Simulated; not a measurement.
**Geometry relaxation of Ta3N4 (part 2 of 2)**

The same run, continued: Ta3N4 (P-43m, 7 atoms in the cell); DFT PBE, scalar-relativistic, plane waves, PAW, no spin polarisation; cutoff 420 eV, 4×4×4 k-mesh, Gaussian smearing of 0.1 eV. The structure was made by a generator, so it may or may not be a known phase.

Geometry of the input (Å; fractional positions):
```
4.6114  0.0000  0.0000
0.0000  4.6114  0.0000
0.0000  0.0000  4.6114
Ta 0.0000  0.0000  0.5000
Ta 0.5000  0.0000  0.0000
Ta 0.0000  0.5000  0.0000
N  0.7238  0.2762  0.2762
N  0.2762  0.7238  0.2762
N  0.2762  0.2762  0.7238
N  0.7238  0.7238  0.7238
```

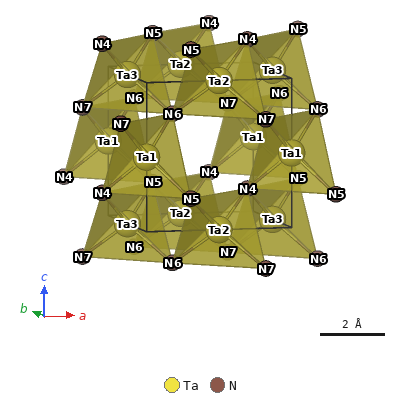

Figure 1. The geometry at step 3 of the log (polyhedral view of the cell of the calculation, seen slightly off an axis; polyhedra are completed across the faces of the cell; atoms are numbered from 1 in the order of the input).

The program's output, continued:
```
SCF iter   1: F=—  HF=-31337.042998 eV  |F-HF|=—  |Δ(HF+E_count)|=         —  Δρ=3.54e-4  dr2=1.36e-4  ethr=2.55e-7  ⟨swp⟩=2.0  Hψ=1838  notcnv=0
preconditioner: auto → LDOS  [metal: Δε(μ)=0.087 eV  Ē_g=8.626 eV  σ=0.100 eV  W_gap=0.45  n_scr=26 (ndim 8)  ℏωp=21.7 eV  f_vac=0.019  D(μ)=8.54/eV (n_scr^D=92)  β→1.0]
SCF iter   2: F=—  HF=-31337.042994 eV  |F-HF|=—  |Δ(HF+E_count)|=   3.73e-6  Δρ=1.70e-4  dr2=1.46e-5  ethr=2.30e-7  ⟨swp⟩=2.0  Hψ=546  notcnv=0
SCF iter   3: F=—  HF=-31337.042994 eV  |F-HF|=—  |Δ(HF+E_count)|=   5.14e-7  Δρ=3.59e-5  dr2=1.66e-6  ethr=2.48e-8  ⟨swp⟩=2.0  Hψ=546  notcnv=0
SCF iter   4: F=-31337.042994 eV  HF=-31337.042994 eV  |F-HF|=4.22e-9  |Δ(HF+E_count)|=   3.45e-8  Δρ=1.14e-5  dr2=1.49e-7  ethr=8.27e-10  ⟨swp⟩=5.1  Hψ=1389  notcnv=0
SCF 5 converged in 4 iterations: F = -31337.042994 eV  dr2 = 1.49e-7
relax step   5: F+E_penalty+E_count = -31337.04299396 eV  Δ(F+E_penalty+E_count) = +2.373e-4 eV  max|allowed force component| = 4.417e-4 eV/Å  Δτ_max = 0.0005 Å  P = -0.007 GPa  Ω = 102.857 Å³  energy of the carried Pulay correction = -1.125e-2 eV  (4 SCF iters, dr2 threshold 4.88e-7 eV, accepted)
Initial wavefunctions: pseudopotential atomic-orbital guess (no wavefunctions were taken with the density)
iter 1 solved again at ethr=7.70e-8 eV; its pass at ethr=3.10e-3 eV (dr2=4.54e-5 eV) is discarded
SCF iter   1: F=—  HF=-31337.055806 eV  |F-HF|=—  |Δ(HF+E_count)|=         —  Δρ=3.66e-4  dr2=1.25e-5  ethr=7.70e-8  ⟨swp⟩=3.7  Hψ=2519  notcnv=0
preconditioner: auto → LDOS  [metal: Δε(μ)=0.088 eV  Ē_g=8.628 eV  σ=0.100 eV  W_gap=0.46  n_scr=26 (ndim 8)  ℏωp=21.7 eV  f_vac=0.019  D(μ)=8.54/eV (n_scr^D=92)  β→1.0]
SCF iter   2: F=—  HF=-31337.056595 eV  |F-HF|=—  |Δ(HF+E_count)|=   7.88e-4  Δρ=7.53e-5  dr2=4.33e-6  ethr=2.12e-8  ⟨swp⟩=2.0  Hψ=546  notcnv=0
SCF iter   3: F=—  HF=-31337.056587 eV  |F-HF|=—  |Δ(HF+E_count)|=   7.46e-6  Δρ=1.31e-5  dr2=6.35e-8  ethr=7.34e-9  ⟨swp⟩=2.0  Hψ=530  notcnv=0
SCF iter   4: F=—  HF=-31337.056587 eV  |F-HF|=—  |Δ(HF+E_count)|=   2.92e-7  Δρ=3.72e-6  dr2=1.57e-8  ethr=1.08e-10  ⟨swp⟩=2.0  Hψ=546  notcnv=0
SCF iter   5: F=-31337.056587 eV  HF=-31337.056587 eV  |F-HF|=2.07e-10  |Δ(HF+E_count)|=   1.30e-9  Δρ=1.77e-6  dr2=3.12e-9  ethr=7.59e-12  ⟨swp⟩=5.3  Hψ=1323  notcnv=0
SCF 6 converged in 5 iterations: F = -31337.056587 eV  dr2 = 3.12e-9
  greatest PAW one-centre occupation: 1.000 electrons in one spin orbital (limit 2), on the Ta atom at site 2 (counted from 0), in its partial waves of l = 0
relax step   6: F+E_penalty+E_count = -31337.05658741 eV  Δ(F+E_penalty+E_count) = -1.359e-2 eV  max|allowed force component| = 4.582e-4 eV/Å  Δτ_max = 0.0000 Å  P = +0.205 GPa  Ω = 102.857 Å³  stress off target by 2.05e-1 GPa  SCF on the basis re-selected at this cell (its energy is not comparable with the rows above)  (5 SCF iters)
basis re-selected at this cell: Δ(F+E_penalty+E_count) = -1.359e-2 eV, ΔP = +0.212 GPa vs the last step (what re-selecting the basis moved, of the pressure what is left beyond the Pulay correction that the steps carried, after the strain that the cell walked since its last selection, with what the two solves' SCF thresholds leave and, on support functions, any second-order correction that the steps lacked; it is no measure of the basis error at this ecutwfc). This SCF's stress stands 2.05e-1 GPa from its target on what of the cell is left free (relax.cell.stress_tol is 4.00e-1 GPa) and its largest allowed force component is 4.58e-4 eV/Å (relax.f_tol is 4.00e-2 eV/Å): within both
SCF converged after 5 iterations
Free energy (F): -31337.056587 eV
Harris-Foulkes:  -31337.056587 eV  (|F-HF|=2.07e-10)
Internal energy: -31337.013885 eV  (E = F + TS)
E sigma→0 (E₀):  -31337.035236 eV
Entropy (-TS):   -0.042702 eV (-6.100 meV/atom)
Fermi energy:    12.444909 eV
--- Per-component energies (eV) ---
  E_band       = -562.822355
  E_kinetic    = 1611.681485
  E_local      = -3571.540015  (includes V_loc(G=0)·N_el)
  E_nonlocal   = 227.901237
  E_hartree    = 1248.342428
  E_xc         = -891.407044
  E_vxc        = -911.560944  (∫ρ·V_xc dr)
  E_paw        = -25699.295418  (= ΣΔE_a)
  E_vpaw       = -415.991435  (= ΣTr[D̂ρ^β])
  E_aug_tail   = 0.000858  (compensation charges beyond the density's cutoff)
  E_ewald      = -4262.697416
  E_smearing   = -0.042702  (= −TS)
  E_closure    = 0.000000  (closes the sum)
  Σ components = -31337.056587   (vs F -31337.056587, Δ=0.00e0)
--- Forces (eV/Å), atoms counted from 1 ---
  atom   1  Ta    -0.00000000    -0.00000000    -0.00000000
  atom   2  Ta     0.00000000    -0.00000000     0.00000000
  atom   3  Ta     0.00000000     0.00000000     0.00000000
  atom   4  N      0.00045824    -0.00045824    -0.00045824
  atom   5  N     -0.00045824     0.00045824    -0.00045824
  atom   6  N     -0.00045824    -0.00045824     0.00045824
  atom   7  N      0.00045824     0.00045824     0.00045824
  max |Σ_I F_I| component: 1.57e-17 eV/Å
--- Stress (GPa, compression-positive) ---
        0.205204       0.000000      -0.000000
        0.000000       0.205204       0.000000
       -0.000000       0.000000       0.205204
  P = ⅓ Tr σ = 0.2052 GPa (2.052 kbar)
--- Band table (eV; the first three rows and the last of 10) ---
  k-point 0: bands = ["-56.5345", "-56.5092", "-56.5092", "-23.3673", "-23.3673", "-23.3673", "-23.0690", "-23.0690", "-23.0690", "-23.0001", "-23.0001", "-23.0001", "-3.8681", "-2.2821", "-2.2821", "-2.2821", "5.3623", "5.6286", "5.6286", "6.7092", "6.7092", "6.7092", "8.6392", "8.6392", "8.6392", "9.7598", "9.7598", "9.7598", "11.7746", "11.7746", "11.7746", "13.2598", "13.9747", "13.9747", "14.2690", "14.2690", "15.2046"]
  k-point 1: bands = ["-56.5313", "-56.5124", "-56.5092", "-23.3440", "-23.3440", "-23.3205", "-23.0796", "-23.0796", "-23.0705", "-23.0536", "-23.0140", "-23.0140", "-3.6244", "-2.4708", "-2.2756", "-2.2756", "5.5426", "5.7710", "6.0474", "6.3657", "6.8559", "6.8559", "8.2057", "8.3052", "8.3052", "8.9908", "9.6409", "9.6409", "11.6038", "12.0346", "12.0346", "13.5732", "13.5971", "14.1041", "14.2311", "14.9332", "15.4008"]
  k-point 2: bands = ["-56.5261", "-56.5176", "-56.5092", "-23.3159", "-23.3159", "-23.2348", "-23.1462", "-23.0984", "-23.0984", "-23.0720", "-23.0245", "-23.0245", "-3.1854", "-2.8558", "-2.2691", "-2.2691", "5.5472", "5.9915", "6.4131", "7.0967", "7.1215", "7.1215", "7.1221", "7.8382", "7.8382", "7.9670", "9.5915", "9.5915", "11.9152", "12.2471", "12.2471", "12.9486", "13.1543", "14.1339", "14.9072", "15.4399", "16.2404"]
  k-point 9: bands = ["-56.5176", "-56.5176", "-56.5176", "-23.5289", "-23.2503", "-23.2503", "-23.2503", "-23.0804", "-23.0804", "-22.9629", "-22.9629", "-22.9629", "-2.7793", "-2.7793", "-2.7793", "-2.3604", "6.6464", "6.6464", "6.6464", "6.7104", "6.7104", "6.7104", "7.1220", "7.7386", "7.7386", "8.5487", "8.5487", "8.5487", "13.8003", "13.8003", "13.8003", "14.1901", "14.1901", "14.1901", "14.5393", "15.2472", "15.2472"]
--- Relaxed structure (5 steps of the walk, 5 accepted, 1 SCFs on fresh bases) ---
  F+E_penalty+E_count = -31337.05658741 eV   max|allowed force component| = 4.582e-4 eV/Å   (the final SCF, on the basis selected at the relaxed cell)
  cell:  # Å, volume = 102.8575 Å³
    - [4.685385320525862, -3.5308715647099335e-34, 5.143837893134242e-33]
    - [-2.2469182684517757e-34, 4.685385320525862, 1.7333369499485123e-33]
    - [4.8148248609680896e-33, 5.777789833161705e-34, 4.685385320525862]
  atoms:
    - { symbol: Ta, position: [2.0824171478870644e-19, -1.775092681706956e-18, 0.5] }
    - { symbol: Ta, position: [0.5, -1.775092681706955e-18, 1.0580022606200319e-19] }
    - { symbol: Ta, position: [2.082417147887058e-19, 0.5, 1.0580022606200462e-19] }
    - { symbol: N, position: [0.7571394050101631, 0.24286059498983711, 0.24286059498983711] }
    - { symbol: N, position: [0.24286059498983711, 0.7571394050101631, 0.24286059498983711] }
    - { symbol: N, position: [0.24286059498983711, 0.24286059498983711, 0.7571394050101631] }
    - { symbol: N, position: [0.7571394050101631, 0.7571394050101631, 0.7571394050101631] }
```

Trajectory as extended XYZ (Å, eV, eV/Å), 6 frames, from step=1 to step=6:
```
7
Lattice="4.6114 0.0000 0.0000 0.0000 4.6114 0.0000 0.0000 0.0000 4.6114" Properties=species:S:1:pos:R:3:forces:R:3 step=1 energy=-31335.89638 pressure_GPa=-10.97
Ta    0.0000    0.0000    2.3057    0.0000   0.0000   0.0000
Ta    2.3057    0.0000    0.0000    0.0000   0.0000   0.0000
Ta    0.0000    2.3057    0.0000    0.0000   0.0000   0.0000
N     3.3377    1.2738    1.2738    1.4389  -1.4389  -1.4389
N     1.2738    3.3377    1.2738   -1.4389   1.4389  -1.4389
N     1.2738    1.2738    3.3377   -1.4389  -1.4389   1.4389
N     3.3377    3.3377    3.3377    1.4389   1.4389   1.4389
7
Lattice="4.6565 0.0000 0.0000 0.0000 4.6565 0.0000 0.0000 0.0000 4.6565" Properties=species:S:1:pos:R:3:forces:R:3 step=2 energy=-31336.96768 pressure_GPa=-1.60
Ta    0.0000    0.0000    2.3282    0.0000   0.0000   0.0000
Ta    2.3282    0.0000    0.0000    0.0000   0.0000   0.0000
Ta    0.0000    2.3282    0.0000    0.0000   0.0000   0.0000
N     3.4838    1.1727    1.1727    0.3526  -0.3526  -0.3526
N     1.1727    3.4838    1.1727   -0.3526   0.3526  -0.3526
N     1.1727    1.1727    3.4838   -0.3526  -0.3526   0.3526
N     3.4838    3.4838    3.4838    0.3526   0.3526   0.3526
7
Lattice="4.6977 0.0000 0.0000 0.0000 4.6977 0.0000 0.0000 0.0000 4.6977" Properties=species:S:1:pos:R:3:forces:R:3 step=3 energy=-31337.03835 pressure_GPa=-1.03
Ta    0.0000    0.0000    2.3489    0.0000   0.0000   0.0000
Ta    2.3489    0.0000    0.0000    0.0000   0.0000   0.0000
Ta    0.0000    2.3489    0.0000    0.0000   0.0000   0.0000
N     3.5621    1.1357    1.1357   -0.0043   0.0043   0.0043
N     1.1357    3.5621    1.1357    0.0043  -0.0043   0.0043
N     1.1357    1.1357    3.5621    0.0043   0.0043  -0.0043
N     3.5621    3.5621    3.5621   -0.0043  -0.0043  -0.0043
7
Lattice="4.6819 0.0000 0.0000 0.0000 4.6819 0.0000 0.0000 0.0000 4.6819" Properties=species:S:1:pos:R:3:forces:R:3 step=4 energy=-31337.04323 pressure_GPa=0.44
Ta    0.0000    0.0000    2.3409    0.0000   0.0000   0.0000
Ta    2.3409    0.0000    0.0000    0.0000   0.0000   0.0000
Ta    0.0000    2.3409    0.0000    0.0000   0.0000   0.0000
N     3.5445    1.1374    1.1374   -0.0116   0.0116   0.0116
N     1.1374    3.5445    1.1374    0.0116  -0.0116   0.0116
N     1.1374    1.1374    3.5445    0.0116   0.0116  -0.0116
N     3.5445    3.5445    3.5445   -0.0116  -0.0116  -0.0116
7
Lattice="4.6854 0.0000 0.0000 0.0000 4.6854 0.0000 0.0000 0.0000 4.6854" Properties=species:S:1:pos:R:3:forces:R:3 step=5 energy=-31337.04299 pressure_GPa=-0.01
Ta    0.0000    0.0000    2.3427    0.0000   0.0000   0.0000
Ta    2.3427    0.0000    0.0000    0.0000   0.0000   0.0000
Ta    0.0000    2.3427    0.0000    0.0000   0.0000   0.0000
N     3.5475    1.1379    1.1379    0.0004  -0.0004  -0.0004
N     1.1379    3.5475    1.1379   -0.0004   0.0004  -0.0004
N     1.1379    1.1379    3.5475   -0.0004  -0.0004   0.0004
N     3.5475    3.5475    3.5475    0.0004   0.0004   0.0004
7
Lattice="4.6854 0.0000 0.0000 0.0000 4.6854 0.0000 0.0000 0.0000 4.6854" Properties=species:S:1:pos:R:3:forces:R:3 step=6 energy=-31337.05659 pressure_GPa=0.21
Ta    0.0000    0.0000    2.3427    0.0000   0.0000   0.0000
Ta    2.3427    0.0000    0.0000    0.0000   0.0000   0.0000
Ta    0.0000    2.3427    0.0000    0.0000   0.0000   0.0000
N     3.5475    1.1379    1.1379    0.0005  -0.0005  -0.0005
N     1.1379    3.5475    1.1379   -0.0005   0.0005  -0.0005
N     1.1379    1.1379    3.5475   -0.0005  -0.0005   0.0005
N     3.5475    3.5475    3.5475    0.0005   0.0005   0.0005
```

Key numbers:

```tsv
quantity	value
outcome	converged
space group (tolerance 0.01 Å)	P-43m (215)
electrons treated	59
free energy	−31337.0566 eV
Fermi energy	12.445 eV
gap on the k-point mesh	none (metallic)
pressure	0.21 GPa
final volume	102.86 Å³
largest force (length of the vector) at the end	0.001 eV/Å
final cell	a = 4.685 Å, b = 4.685 Å, c = 4.685 Å, α = 90.00°, β = 90.00°, γ = 90.00°
hardware	1 thread of Intel Xeon (Granite Rapids), 64 GiB of memory available, shared host
wall time	9.7 s
peak memory	0.4 GiB
```

Remarks:

Spin–orbit coupling is left out, which matters for Ta. The cell holds an odd number of electrons but the run has no spin polarisation.
